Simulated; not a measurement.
**Geometry relaxation of NaYbSe2 (part 1 of 3)**

- system: NaYbSe2 (R-3m, 4 atoms in the cell)
- method: DFT PBE, scalar-relativistic, plane waves, PAW, spin-polarised

Figures and captions count atoms from 1; the log counts them from 0 in places.

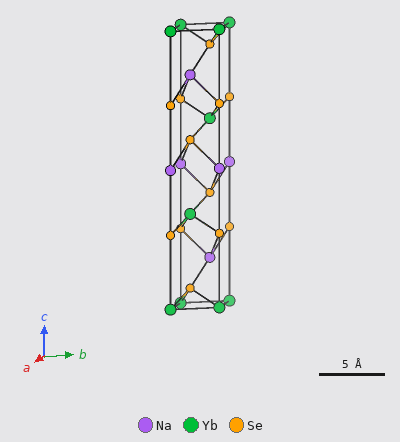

Fig. 1: The input geometry (ball-and-stick view of the cell 3 times as large as that of the calculation, set on its symmetry axes, seen slightly off an axis). Near neighbours in the crystal (not all of them lie inside the picture): Na has 6 Se at 3.15 Å; Yb has 6 Se at 2.71 Å; Se has 3 Na at 3.15 Å and 3 Yb at 2.71 Å.

The input:
```yaml
crystal:
  lattice:
    - [1.9871815609, 1.1472998091, 7.2142273703]
    - [-1.9871815609, 1.1472998091, 7.2142273703]
    - [0.0, -2.2945996183, 7.2142273703]
  atoms:
    - { symbol: Na, position: [0.5, 0.5, 0.5] }
    - { symbol: Yb, position: [0.0, 0.0, 0.0], spin: 0.52 }
    - { symbol: Se, position: [0.2667, 0.2667, 0.2667] }
    - { symbol: Se, position: [0.7333, 0.7333, 0.7333] }
basis:
  ecutwfc: 420
  ecutrho_ratio: 4
kpoints:
  mp_grid: { grid: [8, 8, 8] }
hamiltonian:
  xc: pbe
scf:
  occupations: { method: gaussian, width: 0.05 }
  lower_state_search: "off"
output:
  forces: true
  stress: true
  eigenvalues: true
  populations: true
magnetization:
  spin_polarized: true
relax:
  f_tol: 0.015
  max_steps: 40
  cell: { stress_tol: 0.15, fix: [volume] }
checkpoint:
  read: start.run
  write: ck
  compress: false
  write_wavefunctions: false
  write_every: 100000
```

Run on 4 threads of Arm Neoverse N1, 98 GiB of memory available, shared host.

Launch command:
```bash
dft run input.yaml --threads 4 --pin off --max-ram 6144MiB --backend cpu --events-out ev --progress --plain --runs-dir out
```

Output:
```
Warning: checkpoint.read: spin seed differs: saved 7600948852c8…, current b36158c7f6c6…; the loaded state replaces the seed-built initial guess (but the starting_ns of a DFT+U solve that opens without the state's occupation matrices), so the run may converge into the producing seed's basin, or, where the symmetry group that follows from this deck's starting moments and starting_ns does not hold the saved magnetisation, lose that magnetisation at its first build. Where atoms have moved since the state was saved, this difference can also decide whether moments are moved with them. A self-consistent run of this deck without the state starts from its starting moments and, under a DFT+U term, its starting_ns
basis.fft_grid_basis auto: the FFT boxes are laid along the combinations [[1, 0, -1], [0, 1, -1], [0, 0, 1]] of the cell's own vectors, 3.974, 3.974 and 7.570 Å long. The dense box has 27×27×54 points. Along the cell's own vectors, as sized, it would have 54×54×54, 4.00 times as many. Of the 12 symmetry operations that the crystal satisfies within crystal.symmetry.tolerance (time reversal apart; of a slab, those that keep its plane) the dense box along the cell's own vectors carries 12, and the one as laid loses 8 of those. basis.fft_grid_basis: typed keeps the cell's own vectors: state it where this run's energies or levels are differenced outside the engine with another run's, or held beside a run that keeps those vectors.
Yb: projections on atomic orbitals take those of the free atom [Kr 4d10] 4f14 5s2 5p6 5d0 6s2, of charge +0.00 (hamiltonian.pseudopotentials.projection_atoms); the dataset's partial waves leave at most 1.5e-4 of an orbital's norm unspanned inside its sphere
Engine: dft, aarch64-unknown-linux-gnu
Pseudopotentials: kind: paw
Pseudopotential: Na, paw, valence charge 9, recommended cutoff 420 eV (normal), Na.paw
Pseudopotential: Yb, paw, valence charge 24, recommended cutoff 420 eV (normal), Yb.paw
Pseudopotential: Se, paw, valence charge 16, recommended cutoff 420 eV (normal), Se.paw
Functional definition: PBE
  parameter kappa = 0.804
  parameter beta = 0.06672455060314922
  exchange = pbe_x(kappa = kappa, mu = beta*pi^2/3)
  correlation = pbe_c(beta = beta)
Crystal: 4 atoms, lattice volume = 98.686 Å³
Basis set: ecut = 420 eV, 1975 PW (Γ), FFT grids on a1−a3, a2−a3, a3, exchange–correlation on 54×54×108 points (8 copies of the dense FFT grid, shifted against one another)
Bands: 40, of which v1, the nominal top of the filled ones, is band 33 counted from 1 (32 counted from 0)
Symmetry: 12 space group operations
Space group: R-3m (ITA 166), of the structure as read, at distance tolerance 4.6e-5 Å
Magnetic group: BNS 166.97 (UNI 1327), of the structure as read, at distance tolerance 4.6e-5 Å
k-points: 65 of 512
Non-local potential: Na, projectors of the file, l = 0: 3, l = 1: 2, l = 2: 1
Non-local potential: Yb, projectors of the file, l = 0: 3, l = 1: 2, l = 2: 2, l = 3: 3
Non-local potential: Se, projectors of the file, l = 0: 2, l = 1: 2, l = 2: 3, l = 3: 1
PAW form: soft (Blöchl's): semilocal exchange-correlation on the pseudo side does not see the compensation charge
PAW one-centre angular grid: Na, 110 points (default); XC on 64 Gauss nodes
PAW one-centre angular grid: Yb, 590 points (default); XC on 64 Gauss nodes
PAW one-centre angular grid: Se, 590 points (default); XC on 64 Gauss nodes
Initial density: read from a saved state, or passed on in memory by an earlier SCF of this step, an earlier step, the calling program or the single point that the run made first
Stability of the state it starts from, as read at its close in the collinear treatment: not read negative (Ritz values of 1 − χ₀K, real part plus size of imaginary part, from 0.81 to 0.84, by its mixing steps under the symmetry group of the SCF that read it); its run was given moments
Starting moments: Σ|m| = 0.52 μB on 1 of 4 sites; this step starts from the density that it was given
Initial wavefunctions: pseudopotential atomic-orbital guess
Functional: x = pbe(κ = 0.804, μ = 0.2195149727645171), c = pbe(β = 0.06672455060314922)
iter 1 solved again at ethr=1.59e-8 eV; its pass at ethr=3.10e-3 eV (dr2=1.03e-5 eV) is discarded
SCF iter   1: F=—  HF=-26224.985768 eV  |F-HF|=—  |Δ(HF+E_count)|=         —  Δρ=2.99e-6 (↑8.41e-7 ↓2.99e-6)  dr2=1.73e-8  dr2_m=1.47e-9  M=0.695 μB ∫|m|=0.709 μB  β_m=0.30  ethr=1.59e-8  ⟨swp⟩=5.3  Hψ=41948  notcnv=0
preconditioner: auto → Kerker (q_TF=auto, 2.545 Å⁻¹)  [metal: Δε(μ)=0.004 eV  Ē_g=13.887 eV  σ=0.050 eV  W_gap=0.04  n_scr=28 (ndim 8)  ℏωp=23.9 eV  f_vac=0.133  D(μ)=3.87/eV (n_scr^D=30)]
spin=Collinear: Kerker preconditioning applied to the charge; magnetization (m = ρ↑ − ρ↓) channel mixes plain (no charge-response kernel on spin).
SCF iter   2: F=—  HF=-26224.985768 eV  |F-HF|=—  |Δ(HF+E_count)|=   6.30e-9  Δρ=1.21e-5 (↑1.29e-6 ↓1.21e-5)  dr2=1.64e-7  dr2_m=2.93e-8  M=0.695 μB ∫|m|=0.709 μB  β_m=0.30  ethr=2.66e-11  ⟨swp⟩=7.8  Hψ=26888  notcnv=0
iter 3 did not close the SCF: its close was put off for a magnetic moment that had not settled (scf_convergence_deferred on its scf_iter line)
SCF iter   3: F=-26224.985768 eV  HF=-26224.985768 eV  |F-HF|=3.90e-9  |Δ(HF+E_count)|=   1.22e-8  Δρ=2.88e-6 (↑5.90e-7 ↓2.88e-6)  dr2=9.83e-9  dr2_m=1.85e-9  M=0.695 μB ∫|m|=0.709 μB  β_m=0.65  ethr=2.66e-11  ⟨swp⟩=2.9  Hψ=17186  notcnv=0
SCF iter   4: F=-26224.985768 eV  HF=-26224.985768 eV  |F-HF|=7.08e-9  |Δ(HF+E_count)|=   1.54e-9  Δρ=1.69e-6 (↑4.52e-7 ↓1.69e-6)  dr2=4.19e-9  dr2_m=4.30e-10  M=0.695 μB ∫|m|=0.709 μB  ethr=1.51e-11  ⟨swp⟩=2.9  Hψ=17708  notcnv=0
SCF 1 converged in 4 iterations: F = -26224.985768 eV  dr2 = 4.19e-9
  greatest PAW one-centre occupation: 1.000 electrons in one spin orbital (limit 2), on the Se atom at site 3 (counted from 0), in its partial waves of l = 2
relax step   1: F+E_penalty+E_count = -26224.98576840 eV  Δ(F+E_penalty+E_count) = +0.000e0 eV  max|allowed force component| = 1.661e0 eV/Å  Δτ_max = 0.0000 Å  P = +6.143 GPa  Ω = 98.686 Å³  fix = [volume]  reactions: volume +6.143 GPa  (4 SCF iters, dr2 threshold 1.00e-7 eV, accepted)
Basis set: ecut = 420 eV, 1961 PW (Γ), FFT grids on a1−a3, a2−a3, a3, exchange–correlation on 54×54×108 points (8 copies of the dense FFT grid, shifted against one another)
Initial density: handed on by an earlier stage of this run
Initial wavefunctions: those handed on with the density
iter 1 solved again at ethr=1.44e-4 eV; its pass at ethr=3.10e-3 eV (dr2=9.39e-2 eV) is discarded
SCF iter   1: F=—  HF=-26225.383460 eV  |F-HF|=—  |Δ(HF+E_count)|=         —  Δρ=8.04e-3 (↑5.72e-3 ↓8.04e-3)  dr2=9.39e-2  dr2_m=5.64e-3  M=0.655 μB ∫|m|=0.669 μB  β_m=0.30  ethr=1.44e-4  ⟨swp⟩=2.0  Hψ=24394  notcnv=0
preconditioner: auto → Kerker (q_TF=auto, 2.545 Å⁻¹)  [metal: Δε(μ)=0.004 eV  Ē_g=13.882 eV  σ=0.050 eV  W_gap=0.05  n_scr=28 (ndim 8)  ℏωp=23.9 eV  f_vac=0.093  D(μ)=5.49/eV (n_scr^D=48)]
spin=Collinear: Kerker preconditioning applied to the charge; magnetization (m = ρ↑ − ρ↓) channel mixes plain (no charge-response kernel on spin).
SCF iter   2: F=—  HF=-26225.387375 eV  |F-HF|=—  |Δ(HF+E_count)|=   3.91e-3  Δρ=1.28e-2 (↑4.13e-3 ↓1.28e-2)  dr2=2.65e-1  dr2_m=3.22e-2  M=0.749 μB ∫|m|=0.761 μB  β_m=0.18  ethr=1.44e-4  ⟨swp⟩=3.1  Hψ=9448  notcnv=0  recentre
SCF iter   3: F=—  HF=-26225.370871 eV  |F-HF|=—  |Δ(HF+E_count)|=   1.65e-2  Δρ=5.16e-3 (↑4.33e-3 ↓5.16e-3)  dr2=4.92e-2  dr2_m=1.54e-3  M=0.677 μB ∫|m|=0.689 μB  β_m=0.09  ethr=1.44e-4  ⟨swp⟩=2.8  Hψ=8384  notcnv=0  defer=248
SCF iter   4: F=—  HF=-26225.364453 eV  |F-HF|=—  |Δ(HF+E_count)|=   6.42e-3  Δρ=3.33e-3 (↑3.32e-3 ↓3.33e-3)  dr2=3.19e-2  dr2_m=2.72e-4  M=0.693 μB ∫|m|=0.705 μB  β_m=0.17  ethr=7.57e-5  ⟨swp⟩=1.8  Hψ=5407  notcnv=0  defer=248
SCF iter   5: F=—  HF=-26225.358104 eV  |F-HF|=—  |Δ(HF+E_count)|=   6.35e-3  Δρ=1.34e-3 (↑9.66e-4 ↓1.34e-3)  dr2=9.27e-3  dr2_m=2.45e-4  M=0.685 μB ∫|m|=0.697 μB  β_m=0.31  ethr=4.91e-5  ⟨swp⟩=2.1  Hψ=8625  notcnv=0  defer=248
SCF iter   6: F=—  HF=-26225.357914 eV  |F-HF|=—  |Δ(HF+E_count)|=   1.90e-4  Δρ=6.58e-4 (↑6.58e-4 ↓4.40e-4)  dr2=4.45e-3  dr2_m=1.06e-4  M=0.679 μB ∫|m|=0.691 μB  β_m=0.45  ethr=1.43e-5  ⟨swp⟩=2.1  Hψ=8610  notcnv=0  defer=248
SCF iter   7: F=—  HF=-26225.357705 eV  |F-HF|=—  |Δ(HF+E_count)|=   2.09e-4  Δρ=2.06e-3 (↑5.43e-4 ↓2.06e-3)  dr2=3.23e-3  dr2_m=1.39e-3  M=0.651 μB ∫|m|=0.663 μB  β_m=0.73  ethr=6.85e-6  ⟨swp⟩=2.0  Hψ=7303  notcnv=0  defer=248
SCF iter   8: F=—  HF=-26225.357536 eV  |F-HF|=—  |Δ(HF+E_count)|=   1.69e-4  Δρ=2.57e-4 (↑2.26e-4 ↓2.57e-4)  dr2=3.60e-4  dr2_m=3.19e-6  M=0.660 μB ∫|m|=0.671 μB  β_m=0.63  ethr=4.97e-6  ⟨swp⟩=2.1  Hψ=6829  notcnv=0  defer=248
SCF iter   9: F=—  HF=-26225.357537 eV  |F-HF|=—  |Δ(HF+E_count)|=   1.20e-6  Δρ=5.46e-4 (↑1.24e-4 ↓5.46e-4)  dr2=4.82e-4  dr2_m=4.55e-5  M=0.660 μB ∫|m|=0.671 μB  β_m=0.63  ethr=5.54e-7  ⟨swp⟩=2.1  Hψ=8201  notcnv=0  defer=276
SCF iter  10: F=—  HF=-26225.357522 eV  |F-HF|=—  |Δ(HF+E_count)|=   1.54e-5  Δρ=3.38e-4 (↑5.76e-5 ↓3.38e-4)  dr2=1.58e-4  dr2_m=1.97e-5  M=0.656 μB ∫|m|=0.667 μB  β_m=0.68  ethr=5.54e-7  ⟨swp⟩=1.1  Hψ=4939  notcnv=0  defer=277
SCF iter  11: F=—  HF=-26225.357513 eV  |F-HF|=—  |Δ(HF+E_count)|=   8.68e-6  Δρ=7.04e-5 (↑1.74e-5 ↓7.04e-5)  dr2=6.54e-6  dr2_m=1.14e-6  M=0.652 μB ∫|m|=0.663 μB  β_m=0.84  ethr=2.44e-7  ⟨swp⟩=1.2  Hψ=4968  notcnv=0  defer=277
SCF iter  12: F=—  HF=-26225.357516 eV  |F-HF|=—  |Δ(HF+E_count)|=   2.72e-6  Δρ=1.68e-4 (↑1.64e-5 ↓1.68e-4)  dr2=3.26e-5  dr2_m=5.94e-6  M=0.651 μB ∫|m|=0.662 μB  β_m=0.84  ethr=1.01e-8  ⟨swp⟩=2.0  Hψ=9052  notcnv=0  defer=278
SCF iter  13: F=—  HF=-26225.357514 eV  |F-HF|=—  |Δ(HF+E_count)|=   1.96e-6  Δρ=1.37e-5 (↑7.33e-6 ↓1.37e-5)  dr2=6.05e-7  dr2_m=2.74e-8  M=0.652 μB ∫|m|=0.663 μB  β_m=0.83  ethr=1.01e-8  ⟨swp⟩=3.0  Hψ=9123  notcnv=0  defer=278
SCF iter  14: F=—  HF=-26225.357514 eV  |F-HF|=—  |Δ(HF+E_count)|=   8.44e-8  Δρ=3.77e-5 (↑4.32e-6 ↓3.77e-5)  dr2=1.55e-6  dr2_m=3.30e-7  M=0.652 μB ∫|m|=0.663 μB  β_m=0.83  ethr=6.15e-10  ⟨swp⟩=11.0  Hψ=28737  notcnv=0
iter 15 did not close the SCF: its close was put off for a magnetic moment that had not settled (scf_convergence_deferred on its scf_iter line)
SCF iter  15: F=-26225.357514 eV  HF=-26225.357514 eV  |F-HF|=1.10e-7  |Δ(HF+E_count)|=   8.74e-8  Δρ=1.03e-5 (↑1.87e-6 ↓1.03e-5)  dr2=1.24e-7  dr2_m=2.79e-8  M=0.652 μB ∫|m|=0.663 μB  β_m=0.92  ethr=6.15e-10  ⟨swp⟩=3.8  Hψ=20827  notcnv=0
iter 16 did not close the SCF: its close was put off for a magnetic moment that had not settled (scf_convergence_deferred on its scf_iter line)
SCF iter  16: F=-26225.357514 eV  HF=-26225.357514 eV  |F-HF|=1.46e-7  |Δ(HF+E_count)|=   7.16e-9  Δρ=9.10e-6 (↑8.93e-7 ↓9.10e-6)  dr2=1.02e-7  dr2_m=1.95e-8  M=0.652 μB ∫|m|=0.663 μB  β_m=0.71  ethr=1.91e-10  ⟨swp⟩=3.0  Hψ=16973  notcnv=0
SCF iter  17: F=-26225.357514 eV  HF=-26225.357514 eV  |F-HF|=3.02e-9  |Δ(HF+E_count)|=   7.75e-9  Δρ=1.59e-6 (↑2.94e-7 ↓1.59e-6)  dr2=3.85e-9  dr2_m=6.05e-10  M=0.652 μB ∫|m|=0.663 μB  ethr=1.57e-10  ⟨swp⟩=3.1  Hψ=16522  notcnv=0
SCF 2 converged in 17 iterations: F = -26225.357514 eV  dr2 = 3.85e-9
relax step   2: F+E_penalty+E_count = -26225.35751377 eV  Δ(F+E_penalty+E_count) = -3.717e-1 eV  max|allowed force component| = 2.216e-1 eV/Å  Δτ_max = 0.1950 Å  P = +2.235 GPa  Ω = 98.686 Å³  fix = [volume]  reactions: volume +2.235 GPa  (17 SCF iters, dr2 threshold 4.00e-7 eV, accepted)
Basis set: ecut = 420 eV, 1943 PW (Γ), FFT grids on a1−a3, a2−a3, a3, exchange–correlation on 54×54×108 points (8 copies of the dense FFT grid, shifted against one another)
iter 1 solved again at ethr=7.01e-6 eV; its pass at ethr=3.10e-3 eV (dr2=4.56e-3 eV) is discarded
SCF iter   1: F=—  HF=-26225.389269 eV  |F-HF|=—  |Δ(HF+E_count)|=         —  Δρ=2.18e-3 (↑1.13e-3 ↓2.18e-3)  dr2=4.28e-3  dr2_m=9.42e-4  M=0.623 μB ∫|m|=0.634 μB  β_m=0.30  ethr=7.01e-6  ⟨swp⟩=3.3  Hψ=38680  notcnv=0
preconditioner: auto → Kerker (q_TF=auto, 2.545 Å⁻¹)  [metal: Δε(μ)=0.003 eV  Ē_g=13.814 eV  σ=0.050 eV  W_gap=0.03  n_scr=28 (ndim 8)  ℏωp=23.9 eV  f_vac=0.081  D(μ)=4.40/eV (n_scr^D=36)]
spin=Collinear: Kerker preconditioning applied to the charge; magnetization (m = ρ↑ − ρ↓) channel mixes plain (no charge-response kernel on spin).
SCF iter   2: F=—  HF=-26225.390008 eV  |F-HF|=—  |Δ(HF+E_count)|=   7.39e-4  Δρ=2.90e-3 (↑9.06e-4 ↓2.90e-3)  dr2=1.46e-2  dr2_m=1.25e-3  M=0.650 μB ∫|m|=0.661 μB  β_m=0.18  ethr=6.59e-6  ⟨swp⟩=3.2  Hψ=9649  notcnv=0  recentre
SCF iter   3: F=—  HF=-26225.389053 eV  |F-HF|=—  |Δ(HF+E_count)|=   9.56e-4  Δρ=1.55e-3 (↑8.77e-4 ↓1.55e-3)  dr2=2.18e-3  dr2_m=5.15e-4  M=0.626 μB ∫|m|=0.637 μB  β_m=0.10  ethr=6.59e-6  ⟨swp⟩=2.1  Hψ=6983  notcnv=0
SCF iter   4: F=—  HF=-26225.388993 eV  |F-HF|=—  |Δ(HF+E_count)|=   5.93e-5  Δρ=7.90e-4 (↑6.51e-4 ↓7.90e-4)  dr2=1.05e-3  dr2_m=7.98e-5  M=0.631 μB ∫|m|=0.642 μB  β_m=0.20  ethr=3.35e-6  ⟨swp⟩=1.8  Hψ=5921  notcnv=0
SCF iter   5: F=—  HF=-26225.389093 eV  |F-HF|=—  |Δ(HF+E_count)|=   1.00e-4  Δρ=1.74e-4 (↑1.52e-4 ↓1.74e-4)  dr2=2.27e-4  dr2_m=1.60e-6  M=0.631 μB ∫|m|=0.641 μB  β_m=0.29  ethr=1.62e-6  ⟨swp⟩=2.2  Hψ=8807  notcnv=0
SCF iter   6: F=—  HF=-26225.389153 eV  |F-HF|=—  |Δ(HF+E_count)|=   5.99e-5  Δρ=2.45e-4 (↑1.06e-4 ↓2.45e-4)  dr2=2.23e-4  dr2_m=1.20e-5  M=0.632 μB ∫|m|=0.643 μB  β_m=0.29  ethr=3.49e-7  ⟨swp⟩=2.1  Hψ=8787  notcnv=0
SCF iter   7: F=—  HF=-26225.389156 eV  |F-HF|=—  |Δ(HF+E_count)|=   3.17e-6  Δρ=1.51e-4 (↑4.90e-5 ↓1.51e-4)  dr2=4.16e-5  dr2_m=3.33e-6  M=0.631 μB ∫|m|=0.641 μB  β_m=0.55  ethr=3.43e-7  ⟨swp⟩=2.0  Hψ=7296  notcnv=0
SCF iter   8: F=—  HF=-26225.389155 eV  |F-HF|=—  |Δ(HF+E_count)|=   1.71e-6  Δρ=9.07e-5 (↑2.78e-5 ↓9.07e-5)  dr2=1.77e-5  dr2_m=1.93e-6  M=0.632 μB ∫|m|=0.643 μB  β_m=0.78  ethr=6.40e-8  ⟨swp⟩=2.1  Hψ=7905  notcnv=0
SCF iter   9: F=—  HF=-26225.389155 eV  |F-HF|=—  |Δ(HF+E_count)|=   4.25e-7  Δρ=3.82e-5 (↑1.42e-5 ↓3.82e-5)  dr2=3.11e-6  dr2_m=3.94e-7  M=0.633 μB ∫|m|=0.643 μB  β_m=0.88  ethr=2.73e-8  ⟨swp⟩=2.0  Hψ=6541  notcnv=0
iter 10 did not close the SCF: its close was put off for a magnetic moment that had not settled (scf_convergence_deferred on its scf_iter line)
SCF iter  10: F=-26225.389155 eV  HF=-26225.389155 eV  |F-HF|=5.73e-8  |Δ(HF+E_count)|=   2.28e-7  Δρ=8.04e-6 (↑8.04e-6 ↓5.39e-6)  dr2=1.42e-7  dr2_m=2.09e-8  M=0.633 μB ∫|m|=0.643 μB  β_m=0.83  ethr=6.15e-10  ⟨swp⟩=7.8  Hψ=37022  notcnv=0
SCF iter  11: F=-26225.389155 eV  HF=-26225.389155 eV  |F-HF|=6.02e-8  |Δ(HF+E_count)|=   2.52e-8  Δρ=4.73e-6 (↑4.73e-6 ↓3.95e-6)  dr2=7.12e-8  dr2_m=1.74e-9  M=0.633 μB ∫|m|=0.643 μB  ethr=2.18e-10  ⟨swp⟩=4.1  Hψ=27167  notcnv=0
SCF 3 converged in 11 iterations: F = -26225.389155 eV  dr2 = 7.12e-8
relax step   3: F+E_penalty+E_count = -26225.38915528 eV  Δ(F+E_penalty+E_count) = -3.164e-2 eV  max|allowed force component| = 7.411e-2 eV/Å  Δτ_max = 0.0269 Å  P = +1.797 GPa  Ω = 98.686 Å³  energy of the carried Pulay correction = +1.707e-17 eV  fix = [volume]  reactions: volume +1.797 GPa  (11 SCF iters, dr2 threshold 4.00e-7 eV, accepted)
Basis set: ecut = 420 eV, 1925 PW (Γ), FFT grids on a1−a3, a2−a3, a3, exchange–correlation on 54×54×108 points (8 copies of the dense FFT grid, shifted against one another)
iter 1 solved again at ethr=5.28e-6 eV; its pass at ethr=3.10e-3 eV (dr2=3.43e-3 eV) is discarded
```

The PBE fixed-volume relaxation behind this (4 atoms in its input) took 2 min (wall time) on 4 threads of Arm Neoverse N1. The machine was shared, and the program was a development build.
